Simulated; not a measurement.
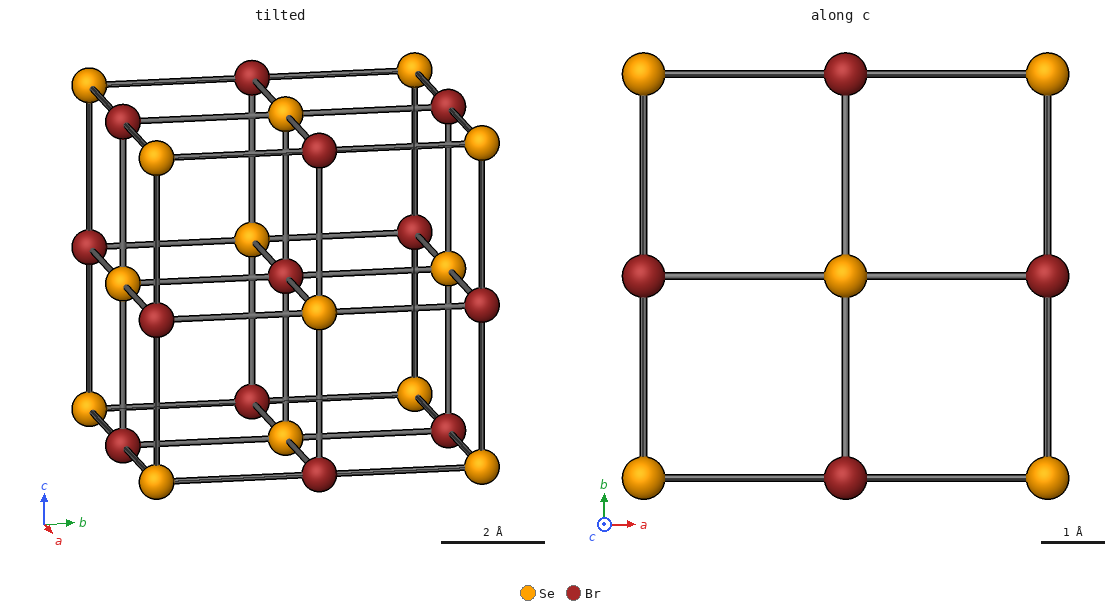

View slightly off an axis and along the c axis, drawn as a ball-and-stick model. Thin lines show the conventional unit cell, with boundary atoms drawn in all their periodic places. Cell: a = 6.49 Å, b = 6.49 Å, c = 6.49 Å, α = 90.00°, β = 90.00°, γ = 90.00°.

The geometry is that of a generated cell, made by putting these elements into a known structure type (the compound may or may not exist in this form), without relaxation. The program was used for an electronic-structure calculation on it.

Question: State composition, symmetry and coordination.

Answer: Its composition is SeBr. It belongs to space group Fm-3m (No. 225) and has a face-centred cubic lattice. The prototype is rock salt (NaCl type). Counting shared atoms by their share gives 4 Se, 4 Br, or 8 atoms. Each Se atom is coordinated by six Br in an octahedral arrangement at about 3.2 Å. Each Br atom is coordinated by six Se in an octahedral arrangement at about 3.2 Å. The bonds build a three-dimensional framework.

The numbers come from DFT, PAW plane waves, r2SCAN, spin-orbit, using a cutoff energy of 500 eV, k-points about 0.19 Å⁻¹ apart, Fermi-Dirac smearing of 0.1 eV, no moments seeded, so the run stays non-magnetic, spinor wavefunctions.

Question: Is it conducting or gapped at this level?

Answer: A metal: bands cross the Fermi level.

Question: What are the atomic charges by Bader's partition?

Answer: Se +0.12 e; Br -0.12 e.

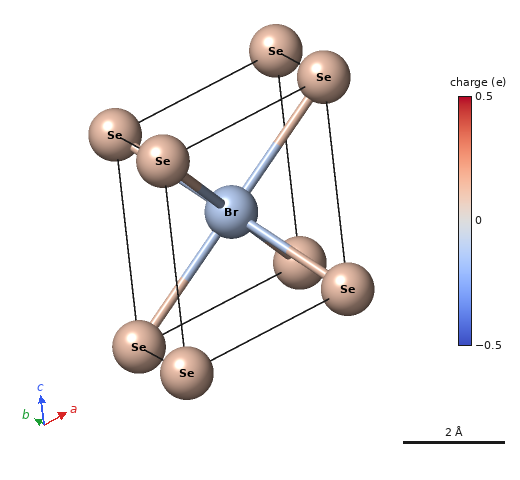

The atoms coloured by those charges. The run's cell of 2 atoms is drawn, so axes and origin can differ from the first picture.

Question: Can this geometry be taken as optimised?

Answer: No. All forces vanish to within 0.01 eV/Å. The pressure is -6.6 GPa, so the cell would contract.

The run behind this (2 atoms in its input) took 19 s (wall time) on 2 threads (processor not recorded). The program was a development build.
